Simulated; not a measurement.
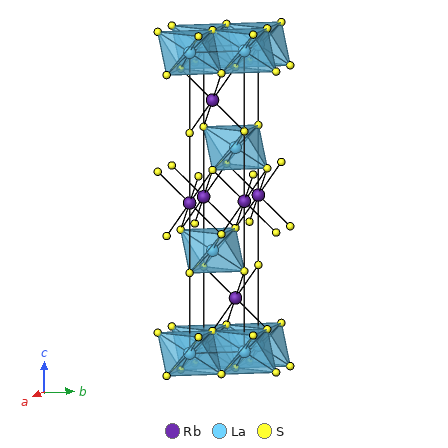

System: RbLaS₂, space group R-3m (No. 166) (cell built by us, not taken from a database). The picture shows the conventional cell.

Starting cell:
```
CELL_PARAMETERS angstrom
2.16401 1.24939 7.68287
-2.16401 1.24939 7.68287
0.00000 -2.49879 7.68287
ATOMIC_POSITIONS crystal
Rb 0.50000 0.50000 0.50000
La 0.00000 0.00000 0.00000
S 0.26751 0.26751 0.26751
S 0.73249 0.73249 0.73249
```

Calculation: plane-wave density functional theory, PAW datasets, Gaussian smearing 0.05 eV: equation of state, the given cell scaled in volume with shape and atoms relaxed at each volume; third-order Birch-Murnaghan fit. Level: PBE, no spin polarisation.

- PAW set: soft_2
- wave cutoff: 420 eV
- k mesh: 10×10×10
- symmetry use: detected

V(given) is 31.16 Å³/atom.

Describe the result: the energy above the given cell, pressure and gap on the k mesh against V/V(given). The V/V(given) takes the values 0.945, 0.960, 0.980, 1.000, 1.020, 1.040, 1.070, 1.100.

A third-order Birch–Murnaghan fit gives V0 = 31.15 Å³/atom, B0 = 36.4 GPa and B′ = 4.7. The energy above the given cell is 11.83 meV/atom at V/V(given) 0.945 and 29.64 meV/atom at 1.100; the lowest computed point is at V/V(given) 1.000 (0.00 meV/atom). The pressure falls from 2.345 GPa at V/V(given) 0.945 to −2.778 GPa at 1.100, and changes sign near 1.000. The gap on the k mesh stays open and runs from 2.594 eV at V/V(given) 0.945 to 2.773 eV at 1.100.

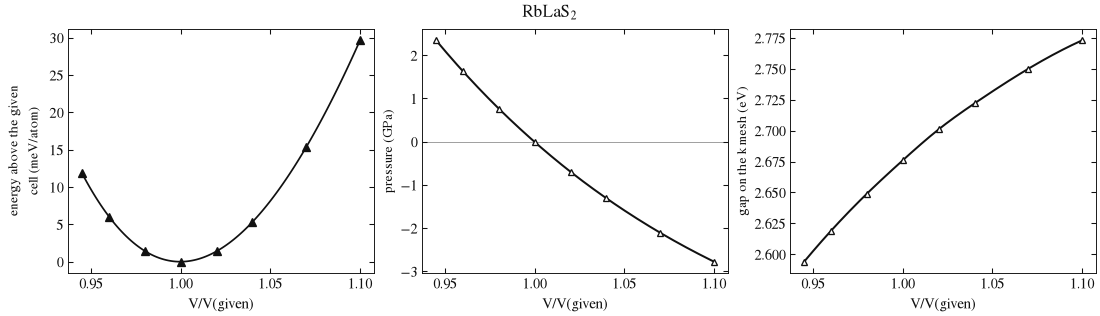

Wall times with 4 atoms in the input, where recorded: PBE fixed-volume relaxation (7 runs), 37 to 49 s each; PBE single point, 55 s. They ran on 2 threads of Arm Neoverse V1. Launch command: `dft run input.yaml --threads 2 --pin off --max-ram 2662MiB --backend cpu --events-out ev --progress --plain --runs-dir out`. The times give a sense of scale, and aren't a controlled comparison. The hosts were shared with other jobs. The program was a development build.
